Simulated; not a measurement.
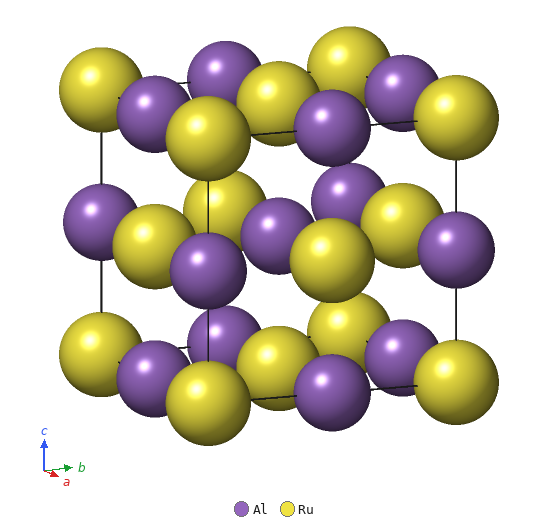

Structure drawing (spheres-only), viewed slightly off an axis. The frame is the conventional unit cell; atoms at its boundary are shown with their periodic copies. Cell: a = 4.98 Å, b = 4.98 Å, c = 4.98 Å, α = 90.00°, β = 90.00°, γ = 90.00°.

Starting structure: a structure type filled with these elements by a generator (whether the compound takes this form wasn't checked). Earlier steps of the study may have refined or changed the cell and positions. It was the input of a calculation with the program.

In words:

Answer. The stoichiometry is AlRu. The structure has Fm-3m (No. 225) symmetry and a face-centred cubic lattice. Its structure type: rock salt (NaCl type). With Z = 4, the cell contains 4 Al, 4 Ru. About every Al there are six Ru in an octahedral arrangement at about 2.5 Å. Ru is coordinated by six Al in an octahedral arrangement at about 2.5 Å.

The numbers come from an electronic-structure code, DFT PBE, scalar-relativistic, plane waves, PAW, using plane waves up to 420 eV, k-points about 0.11 Å⁻¹ apart, Gaussian smearing of 0.1 eV, no spin polarisation.

Is the electronic structure metallic or gapped?

Answer. A metal: bands cross the Fermi level.

Predict the Bader charges.

Answer. Al +1.58 e; Ru -1.58 e.

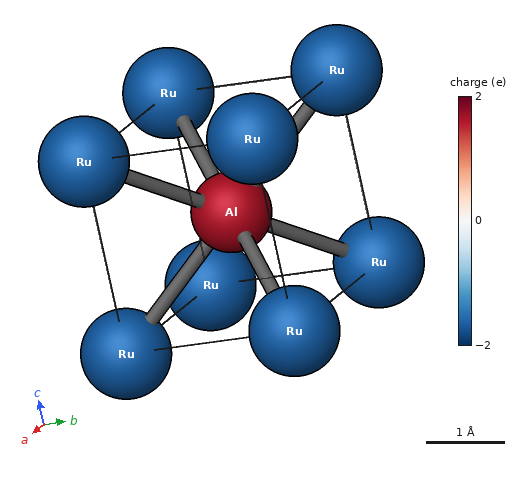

The atoms coloured by those charges. The run's cell of 2 atoms is drawn, so axes and origin can differ from the first picture.

Has the structure come to rest?

Answer. Yes. All forces vanish to within 0.01 eV/Å. The pressure is 0.0 GPa, close to zero.

Time and hardware: the PBE single point behind this (2 atoms in its input) took 40 s (wall time) on one thread of Intel Xeon Platinum 8259CL (Skylake/Cascade Lake), with a peak memory of 0.5 GiB. The command was `dft run input.yaml --threads 1 --pin off --max-ram 2560MiB --backend cpu --events-out ev --progress --plain --runs-dir out`. The host was shared with other jobs. The program was a development build.
